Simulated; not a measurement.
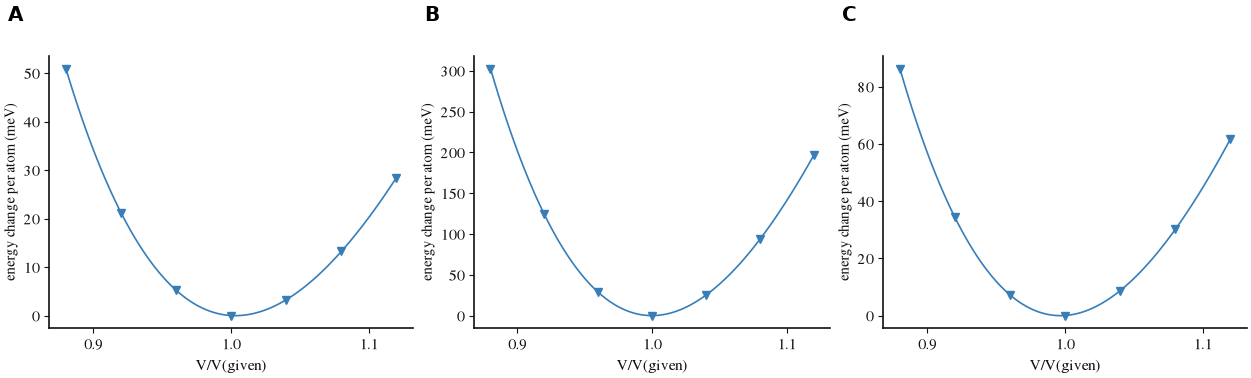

Each panel shows the energy change per atom against V/V(given) for one of these solids: Bi, P6_3/mmc (No. 194), 32.3 Å³/atom; Ga, P6/mmm (No. 191), 19.8 Å³/atom; Re, P6_3/mmc (No. 194), 15.1 Å³/atom.

Method: plane-wave DFT, scalar-relativistic PAW made under PBE with cores redone for the functional, no dispersion; the given relaxed cell is scaled uniformly, energy at zero smearing counts from the unscaled cell, pressure at the given Fermi-Dirac smearing is positive in compression. Level: revPBE, no spin polarisation.

**Which panel belongs to which solid?**

A is Ga (energy change per atom from 0.00 meV to 50.92 meV, V0 19.9 Å³/atom, B0 42 GPa); B is Re (energy change per atom from 0 meV to 303 meV, V0 15.06 Å³/atom, B0 356 GPa); C is Bi (energy change per atom from 0.00 meV to 86.33 meV, V0 32.16 Å³/atom, B0 49.9 GPa).

Timing: 21 timed runs behind this (revPBE equation of state; inputs of 2 to 4 atoms) needed 2 to 6.2 s of wall time each (median 3.5 s), on 2 threads of Intel Xeon Platinum 8488C (Sapphire Rapids), where recorded. Some hosts were shared, so the times are rough. The program was a development build.
